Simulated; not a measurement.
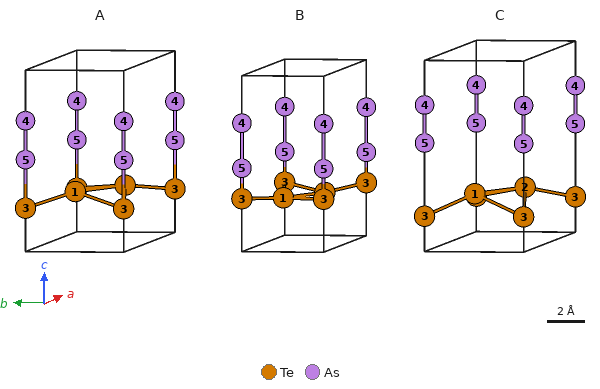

3 geometries from one relaxation of solid Te₃As₂ (a generated structure, set up in P6mm) (coarse preliminary run), in shuffled order. The picture is a ball-and-stick view of the cell of the calculation, seen from a free direction.

These are results of an electronic-structure code, DFT PBE, scalar-relativistic, plane waves, PAW, not measurements. Set-up: plane-wave cutoff 420 eV; k-point mesh 6 × 6 × 2; occupations gaussian; smearing width 0.1 eV; no spin polarisation; cell and atoms relaxed; force threshold 0.04 eV/Å; at most 70 steps.

Order the frames from highest to lowest energy.

B, A, C. They are steps 0, 5, 16, at +5085 meV per atom, +220 meV per atom relative to the last. The largest move relative to the cell is that of Te3, 1.24 Å along −c. Largest moves by element: Te 1.24 Å, As 1.00 Å. The drawn cell changes as follows: a = b 4.417 → 5.357 Å (+21.3 %), c 9.793 → 10.640 Å (+8.6 %); the volume changes by +59.8 %. Near-neighbour distances that change, for instance: Te3–As5 1.696 → 4.077 Å, Te1–As5 3.206 → 4.438 Å, Te1–Te3 2.562 → 3.219 Å, Te1–Te2 2.550 → 3.093 Å. Near contacts open: Te3–As5 (1.70 → 4.08 Å). Bond angles that change, for instance: Te1–Te3–Te2 169.0° → 147.8°, Te2–Te1–Te3 174.5° → 163.9°, Te3–Te1–Te3 119.1° → 112.6°. The space group stays P6mm (No. 183). Over 14 accepted moves (16 points after the start) the energy falls by 5085 meV per atom. Largest force component: 53 eV/Å at the start, 0.032 eV/Å at the end. Pressure: 66.85 GPa at the start and 0.01 GPa at the end. The SCF was repeated twice at an unchanged geometry on a basis and grid sized afresh for the cell, which shifted the energy by 22.0 meV per atom at most. Cost: 8.1 min on 1 thread of Intel(R) Xeon(R) Processor @ 2.50GHz (Skylake/Cascade Lake), with other jobs on the host, peak memory 0.52 GiB.
